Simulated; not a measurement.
# What a change does: single-point calculation on MnAu

System: MnAu (P6₃/mmc, 4 atoms in the cell).
Method of run A: DFT with PBE, PAW plane waves, no spin polarisation.

The structure is a generated one, with these elements put on the sites of a known structure type; it need not be a known phase. Text and figures count atoms from 1; the logs count them from 0 in places.

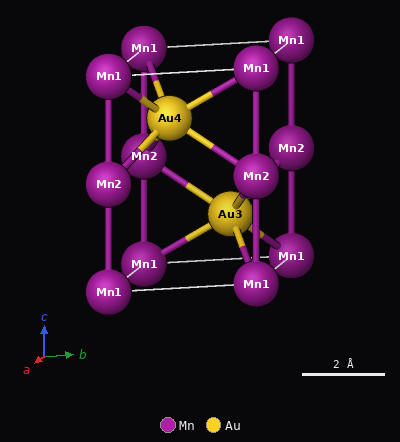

Fig. 1: The structure (ball-and-stick view of the cell of the calculation, seen slightly off an axis; atoms are numbered from 1 in the order of the input).

## Input, run A
```yaml
crystal:
  lattice:
    - [3.799682, 0.0, 0.0]
    - [-1.899841, 3.290622, 0.0]
    - [0.0, 0.0, 5.407919]
  atoms:
    - { symbol: Mn, position: [0.0, 0.0, 0.0] }
    - { symbol: Mn, position: [0.0, 0.0, 0.5] }
    - { symbol: Au, position: [0.33333, 0.66667, 0.25] }
    - { symbol: Au, position: [0.66666, 0.33333, 0.75] }
  symmetry: { tolerance: 0.0003 }
kpoints:
  mp_grid: { grid: [6, 6, 4], shift: [0, 0, 0] }
magnetization:
  spin_polarized: false
scf:
  occupations: { method: fermi_dirac }
hamiltonian:
  pseudopotentials: { kind: paw }
  xc: pbe
basis:
  ecutwfc: 420
output:
  forces: true
  stress: true
  eigenvalues: true
```

Launched with:
```bash
dft run input.yaml --threads 1 --pin off --max-ram 2560MiB --backend cpu --events-out ev --progress --plain --runs-dir out
```

Hardware: 1 thread of Arm Neoverse V1, 24 GiB of memory available, shared host.

## Output, shortened to warnings, some set-up lines, iterations and results (run A)
```
Warning: the atoms were moved onto the symmetric positions of the space group found under crystal.symmetry.tolerance 3.0e-4 (fractional; no operation is sought that the atoms, as they stand in a round, miss by more than twice it, and no atom is moved by as much as it), and the run uses the moved positions. Before a round's move an operation carried an atom to 2.85e-5 Å from where it should land, …
Basis set: ecut = 420 eV, 1291 PW (Γ), exchange–correlation on 54×54×80 points (8 copies of the dense FFT grid, shifted against one another)
Symmetry: 24 space group operations
k-points: 21 of 144
Initial density: superposition of atomic densities (neutral atoms: chi_scale 0, normalization atom), corrected by the library's trained network
[...]
SCF iter   1: F=—  HF=-34092.600558 eV  |F-HF|=—  |Δ(HF+E_count)|=         —  Δρ=7.44e-3  dr2=1.36e-2  ethr=1.77e-3  ⟨swp⟩=4.9  Hψ=2635  notcnv=0
SCF iter   2: F=—  HF=-34092.599797 eV  |F-HF|=—  |Δ(HF+E_count)|=   7.62e-4  Δρ=3.40e-3  dr2=4.67e-3  ethr=1.99e-5  ⟨swp⟩=2.0  Hψ=1704  notcnv=0
SCF iter   3: F=—  HF=-34092.599257 eV  |F-HF|=—  |Δ(HF+E_count)|=   5.40e-4  Δρ=1.66e-3  dr2=8.67e-4  ethr=6.87e-6  ⟨swp⟩=1.5  Hψ=976  notcnv=0
SCF iter   4: F=—  HF=-34092.599095 eV  |F-HF|=—  |Δ(HF+E_count)|=   1.61e-4  Δρ=3.46e-4  dr2=1.20e-4  ethr=1.28e-6  ⟨swp⟩=2.6  Hψ=1355  notcnv=0
SCF iter   5: F=—  HF=-34092.599075 eV  |F-HF|=—  |Δ(HF+E_count)|=   2.01e-5  Δρ=1.79e-4  dr2=2.11e-5  ethr=1.76e-7  ⟨swp⟩=2.2  Hψ=1227  notcnv=0
SCF iter   6: F=—  HF=-34092.599066 eV  |F-HF|=—  |Δ(HF+E_count)|=   9.47e-6  Δρ=3.36e-5  dr2=5.08e-7  ethr=3.10e-8  ⟨swp⟩=2.0  Hψ=982  notcnv=0
SCF iter   7: F=-34092.599066 eV  HF=-34092.599066 eV  |F-HF|=2.32e-9  |Δ(HF+E_count)|=   1.69e-7  Δρ=9.47e-6  dr2=5.02e-8  ethr=1.47e-10  ⟨swp⟩=5.9  Hψ=3720  notcnv=0
SCF 1 converged in 7 iterations: F = -34092.599066 eV  dr2 = 5.02e-8
SCF converged after 7 iterations
Free energy (F): -34092.599066 eV
Harris-Foulkes:  -34092.599066 eV  (|F-HF|=2.32e-9)
Internal energy: -34092.284748 eV  (E = F + TS)
E sigma→0 (E₀):  -34092.441907 eV
Entropy (-TS):   -0.314318 eV (-78.579 meV/atom)
Fermi energy:    16.327324 eV
--- Per-component energies (eV) ---
  E_band       = -1020.717905
  E_kinetic    = 1818.502098
  E_local      = -7943.110322  (includes V_loc(G=0)·N_el)
  E_nonlocal   = 628.029401
  E_hartree    = 3317.889884
  E_xc         = -682.680203
  E_vxc        = -840.558882  (∫ρ·V_xc dr)
  E_paw        = -22011.115238  (= ΣΔE_a)
  E_vpaw       = -1319.360431  (= ΣTr[D̂ρ^β])
  E_aug_tail   = 0.002788  (compensation charges beyond the density's cutoff)
  E_ewald      = -9219.803156
  E_smearing   = -0.314318  (= −TS)
  E_closure    = -0.000000  (closes the sum)
  Σ components = -34092.599066   (vs F -34092.599066, Δ=0.00e0)
--- Forces (eV/Å), atoms counted from 1 ---
  atom   1  Mn     0.00000000     0.00000000    -0.00000000
  atom   2  Mn     0.00000000     0.00000000     0.00000000
  atom   3  Au    -0.00000000     0.00000000     0.00000000
  atom   4  Au     0.00000000    -0.00000000     0.00000000
  max |Σ_I F_I| component: 1.85e-17 eV/Å
--- Stress (GPa, compression-positive) ---
        0.064133      -0.000000       0.000000
       -0.000000       0.064133       0.000000
        0.000000       0.000000     -11.530708
  P = ⅓ Tr σ = -3.8008 GPa (-38.008 kbar)
```

For run B the input was changed thus:
```diff
-  occupations: { method: fermi_dirac }
+  occupations: { method: methfessel_paxton, width: 0.05 }
+  ecutrho_ratio: 12
```

Predict how the results change.

The energy of run B (smearing taken to zero) is 2.7 meV per atom higher, the joint effect of these numerical settings, which can't be told apart here. The pressure goes from −3.80 to −4.34 GPa. The number of SCF iterations is the same.

## Output, shortened to warnings, some set-up lines, iterations and results (run B)
```
Warning: the atoms were moved onto the symmetric positions of the space group found under crystal.symmetry.tolerance 3.0e-4 (fractional; no operation is sought that the atoms, as they stand in a round, miss by more than twice it, and no atom is moved by as much as it), and the run uses the moved positions. Before a round's move an operation carried an atom to 2.85e-5 Å from where it should land, …
Basis set: ecut = 420 eV, 1291 PW (Γ), exchange–correlation on 90×90×128 points (8 copies of the dense FFT grid, shifted against one another)
Symmetry: 24 space group operations
k-points: 21 of 144
Initial density: superposition of atomic densities (neutral atoms: chi_scale 0, normalization atom), corrected by the library's trained network
[...]
SCF iter   1: F=—  HF=-34092.431149 eV  |F-HF|=—  |Δ(HF+E_count)|=         —  Δρ=5.84e-3  dr2=1.12e-2  ethr=1.77e-3  ⟨swp⟩=5.3  Hψ=2664  notcnv=0
SCF iter   2: F=—  HF=-34092.430802 eV  |F-HF|=—  |Δ(HF+E_count)|=   3.47e-4  S|Δr|=    0.00e0  Δρ=3.05e-3  dr2=4.57e-3  ethr=1.65e-5  ⟨swp⟩=2.0  Hψ=1740  notcnv=0
SCF iter   3: F=—  HF=-34092.430110 eV  |F-HF|=—  |Δ(HF+E_count)|=   6.92e-4  S|Δr|=    0.00e0  Δρ=1.31e-3  dr2=4.43e-4  ethr=6.72e-6  ⟨swp⟩=2.2  Hψ=1171  notcnv=0
SCF iter   4: F=—  HF=-34092.430000 eV  |F-HF|=—  |Δ(HF+E_count)|=   1.10e-4  S|Δr|=    0.00e0  Δρ=2.95e-4  dr2=6.38e-5  ethr=6.51e-7  ⟨swp⟩=2.3  Hψ=1108  notcnv=0
SCF iter   5: F=—  HF=-34092.429988 eV  |F-HF|=—  |Δ(HF+E_count)|=   1.21e-5  S|Δr|=    0.00e0  Δρ=1.44e-4  dr2=1.06e-5  ethr=9.38e-8  ⟨swp⟩=2.0  Hψ=1182  notcnv=0
SCF iter   6: F=—  HF=-34092.429987 eV  |F-HF|=—  |Δ(HF+E_count)|=   8.54e-7  S|Δr|=    0.00e0  Δρ=3.09e-5  dr2=4.22e-7  ethr=1.56e-8  ⟨swp⟩=2.0  Hψ=1058  notcnv=0
SCF iter   7: F=-34092.429987 eV  HF=-34092.429987 eV  |F-HF|=9.34e-9  |Δ(HF+E_count)|=   1.53e-7  S|Δr|=    0.00e0  Δρ=7.85e-6  dr2=4.72e-8  ethr=1.47e-10  ⟨swp⟩=6.7  …
SCF 1 converged in 7 iterations: F = -34092.429987 eV  dr2 = 4.72e-8
SCF converged after 7 iterations
Stability not checked: this state was not tested for a lower state beside it, because cold or Methfessel-Paxton smearing, or corrected tetrahedra, fill the levels in a way that the test cannot read (fill_not_monotonic; see scf.lower_state_search)
Free energy (F): -34092.429987 eV
Harris-Foulkes:  -34092.429987 eV  (|F-HF|=9.34e-9)
Internal energy: -34092.434581 eV  (E = F + TS)
E sigma→0 (E₀):  -34092.431136 eV
Entropy (-TS):   0.004594 eV (1.148 meV/atom)
Fermi energy:    16.312748 eV
Step filling:    the computed levels leave a gap of 0.0615 eV = 1.2 smearing widths at the electron count; against every level under it full and every level over it empty, smearing changes F+E_penalty+E_count by +2.635 meV and its σ→0 estimate by +1.487 meV
--- Per-component energies (eV) ---
  E_band       = -1021.388621
  E_kinetic    = 1818.397335
  E_local      = -7942.320872  (includes V_loc(G=0)·N_el)
  E_nonlocal   = 627.689039
  E_hartree    = 3317.269411
  E_xc         = -682.697830
  E_vxc        = -840.581820  (∫ρ·V_xc dr)
  E_paw        = -22010.968452  (= ΣΔE_a)
  E_vpaw       = -1319.119258  (= ΣTr[D̂ρ^β])
  E_aug_tail   = -0.000056  (compensation charges beyond the density's cutoff)
  E_ewald      = -9219.803156
  E_smearing   = 0.004594  (= −TS)
  E_closure    = -0.000000  (closes the sum)
  Σ components = -34092.429987   (vs F -34092.429987, Δ=0.00e0)
--- Forces (eV/Å), atoms counted from 1 ---
  atom   1  Mn    -0.00000000    -0.00000000     0.00000000
  atom   2  Mn     0.00000000    -0.00000000     0.00000000
  atom   3  Au     0.00000000     0.00000000     0.00000000
  atom   4  Au     0.00000000    -0.00000000     0.00000000
  max |Σ_I F_I| component: 5.55e-17 eV/Å
--- Stress (GPa, compression-positive) ---
       -0.168979      -0.000000       0.000000
        0.000000      -0.168979       0.000000
        0.000000       0.000000     -12.667394
  P = ⅓ Tr σ = -4.3351 GPa (-43.351 kbar)
```

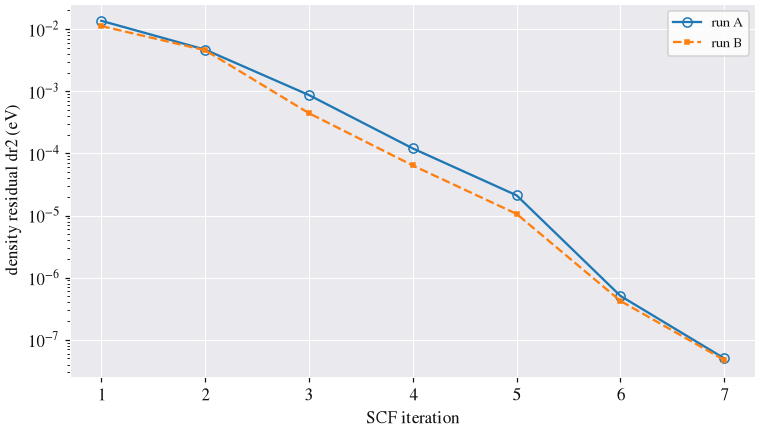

Fig. 2: Convergence of the two runs: density residual dr2 against the SCF iteration. Run A takes 7 iterations in all, and run B takes 7.

## The two runs side by side

| quantity | run A | run B |
| --- | --- | --- |
| outcome | converged | converged |
| free energy per atom (eV) | −8523.1498 | −8523.1075 |
| energy per atom, smearing taken to zero (eV) | −8523.1105 | −8523.1078 |
| pressure (GPa) | −3.80 | −4.34 |
| largest force (eV/Å) | 0.000 | 0.000 |
| SCF iterations | 7 | 7 |
| irreducible k-points | 21 | 21 |
| plane waves at Γ | 1291 | 1291 |
| wall time (shared host) | 3.1 s | 3.5 s |

For both runs: Warnings: the structure was made exactly symmetric. The run has no spin polarisation, so a magnetic state may lie lower. Spin–orbit coupling is left out, which matters for Au.
